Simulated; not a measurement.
**AlAs: density, localisation and related maps**

```
Al As
1.0
     2.83040    2.83040    0.00000
    -2.83040    2.83040    0.00000
     0.00000    0.00000    5.77402
Al As
2 2
Cartesian
  0.0000 0.0000 0.0000
  0.0000 2.8304 2.8870
  1.4152 1.4152 1.4435
  -1.4152 1.4152 4.3305
```

Space group I-4m2.

Level of theory: DFT, PBE, plane-wave PAW, default files, scalar-relativistic.

The density is the valence pseudo-density of a PAW calculation; it isn't the true density close to the nuclei.

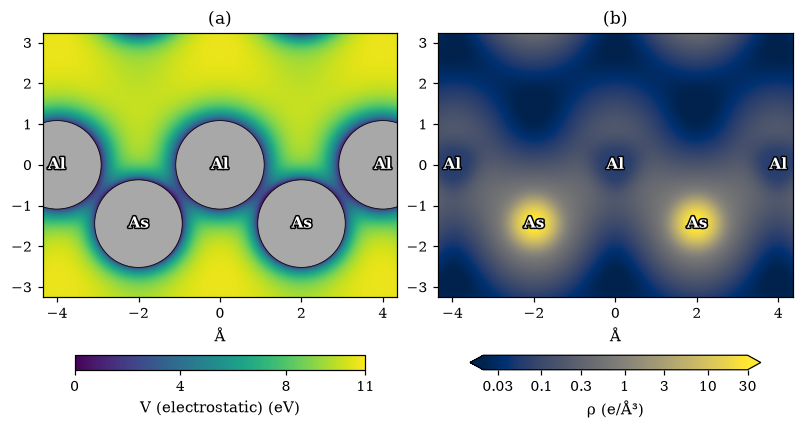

Figure 1. (a) electrostatic potential (local pseudopotential plus Hartree) felt by an electron; (b) valence electron density on the (100) plane of the conventional cell. Grey discs cover the atomic cores in the potential map.

Question: What do the fields say about this system?

Answer:
- The plane passes through Al and As nuclei.
- Al–As (2.47 Å): ρ at the midpoint is about 0.47 e/Å³.
- Between the atoms the lowest density in this plane is 0.02 e/Å³.
- Outside the cores the potential energy rises away from the atoms and is highest about 2.5 Å from the nearest atoms; its zero is arbitrary.

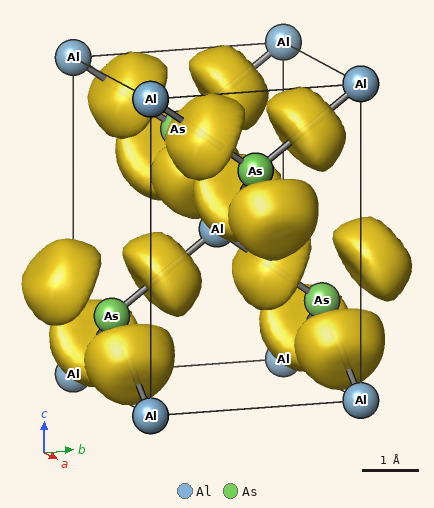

Figure 2. Isosurface of the electron localisation function at 0.7 (yellow), seen at an oblique angle. Core shells and regions of very low density are left out. Sticks mark near contacts.

Question: Describe the localisation domains.

Answer: The ELF exceeds this value in eight regions between bonded Al–As atoms (shared pairs), counted in one cell of 4 atoms. Any copies at cell faces, edges or corners count once.


Al–As (2.47 Å): the ELF peaks at about 0.90 between the atoms, as expected for a covalent bond.

Question: Does the calculation give a band gap?

Answer: It is gapped, with a Kohn–Sham gap of 1.4 eV at the computed k-points, an upper bound to the gap of this method.

Run time: the run behind this (2 atoms in its input) took 11 s of wall time on one thread of Intel Xeon 6975P-C (Granite Rapids), with a peak memory of 0.51 GiB. Launch command: `dft run input.yaml --threads 1 --pin off --max-ram 3072MiB --backend cpu --events-out ev --progress --plain --runs-dir out`. The host was shared, so the time is rough. The program was a development build.
